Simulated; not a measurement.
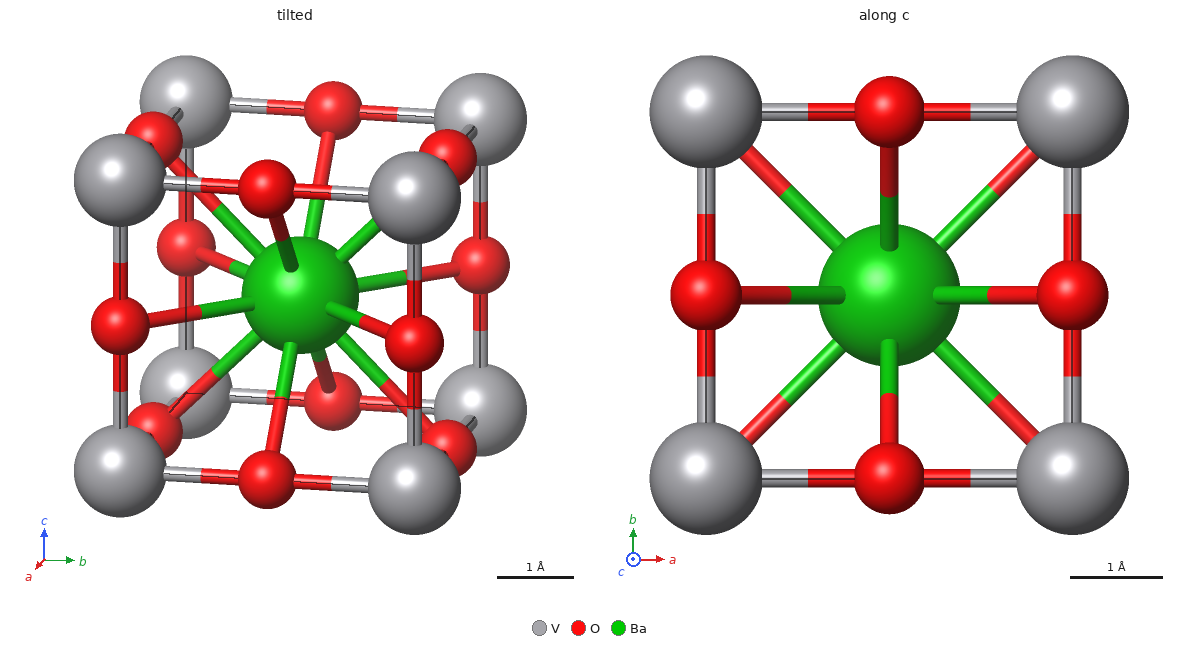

Structure drawing (ball-and-stick), viewed slightly off an axis and along the c axis. Lines trace the edges of the conventional unit cell. Cell: a = 4.00 Å, b = 4.00 Å, c = 4.00 Å, α = 90.00°, β = 90.00°, γ = 90.00°.

The structure is a generated cell, made by putting these elements into a known structure type (the compound may or may not exist in this form); no relaxation was done. It went into a calculation with the program.

### Describe the arrangement of the atoms.

The solid is BaVO3. Its lattice is primitive cubic, its space group Pm-3m (No. 221). Among the common structure types it is cubic perovskite. The cell comprises 1 formula unit: 1 Ba, 1 V, 3 O. V is linked to six O in an octahedral arrangement at about 2.0 Å. Each O has four Ba and two V in a distorted octahedral arrangement (about 2.8 Å to Ba, 2.0 Å to V). Ba is coordinated by twelve O in a cuboctahedral arrangement at about 2.8 Å. The bonds build a three-dimensional framework.

The numbers come from an electronic-structure code, DFT, PAW plane waves, PBE+U, using a cutoff energy of 420 eV, k-points about 0.31 Å⁻¹ apart, Fermi-Dirac smearing of 0.1 eV, U_eff = 3.39 eV on V d, collinear spins.

### Which atoms carry magnetic moments in this run, and how do they order?

The state reached is ferromagnetic. Sizes: V 1.0 μB; net moment 2.0 μB in the run's cell of 10 atoms.

### Classify it as metallic or gapped, with the value.

No gap: in this calculation bands cross the Fermi level.

### Give the Bader charge of each element.

Ba +1.54 e; V +2.12 e; O -1.22 e.

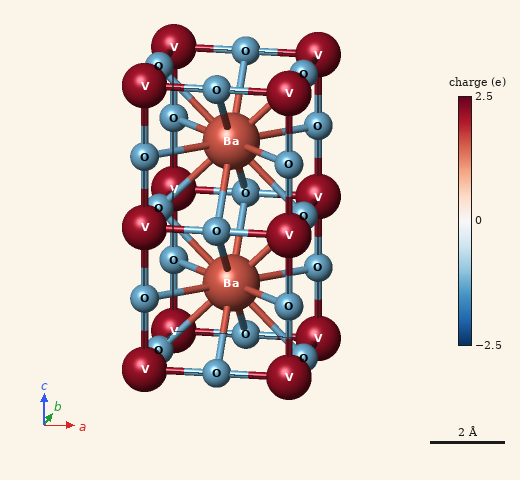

The atoms coloured by those charges. The run's cell of 10 atoms is drawn, so axes and origin can differ from the first picture.

### Is the structure relaxed at this level of theory?

No. All forces vanish to within 0.01 eV/Å. The pressure is -2.0 GPa, so the cell would contract.

Cost: the run behind this (10 atoms in its input) took 96 s of wall time on 2 threads (processor not recorded). The program was a development build.
